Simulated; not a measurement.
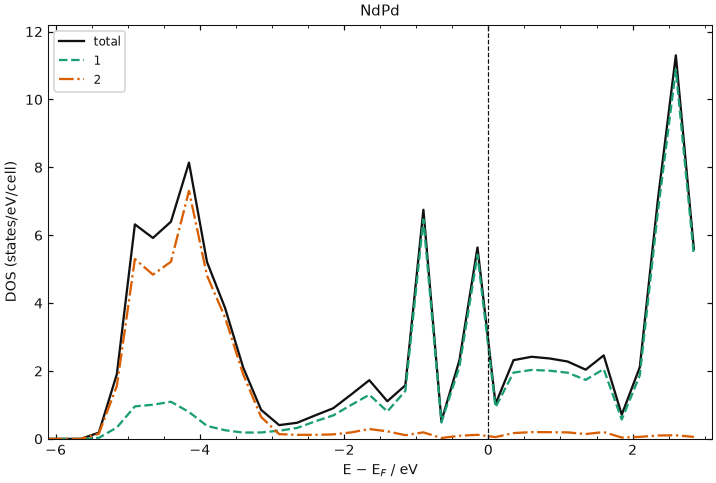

Density of states. Energies are counted from the Fermi level. The partial curves are projected on Löwdin-orthogonalised atomic shells.

The material is NdPd, space group P1, 2 atoms in the cell, a cell with substituted atoms.

Computed with an electronic-structure code: DFT with PBE, PAW plane waves, Ueff = 4.08 eV on Nd f; Ueff = 2.91 eV on Pd d, no spin polarisation, 5×5×5 k mesh, 420 eV cutoff, Fermi-Dirac smearing of 0.1 eV.

The numbered curves are projections. Which is which? The candidates: Nd, Pd.

Answer. 1 is Nd; 2 is Pd.

Metal or insulator, and how many states lie at the Fermi level?

Answer. It is a metal. The density of states at the Fermi level isn't well fixed here: it changes fast, and within 0.3 eV it runs from 1 to 5.6 per eV and cell.

The open f shell carries no moment in this run, so this isn't likely the ground state. This magnetic state lies 1525 meV an atom above the lowest one found. The structure was built from a prototype or by substitution, so it need not be a known phase. The atoms aren't at rest in this cell (largest force 0.9 eV/Å), so the relaxed material can differ. The cell is at 9 GPa in this functional. Spin-orbit coupling is left out, which matters for Nd.

Timing: the run behind this (2 atoms in its input) took 41 s of wall time on one thread (processor not recorded). Launch command: `dft run input.yaml --threads 1 --pin off --max-ram 2560MiB --backend cpu --events-out ev --progress --plain --runs-dir out`. The program was a development build.
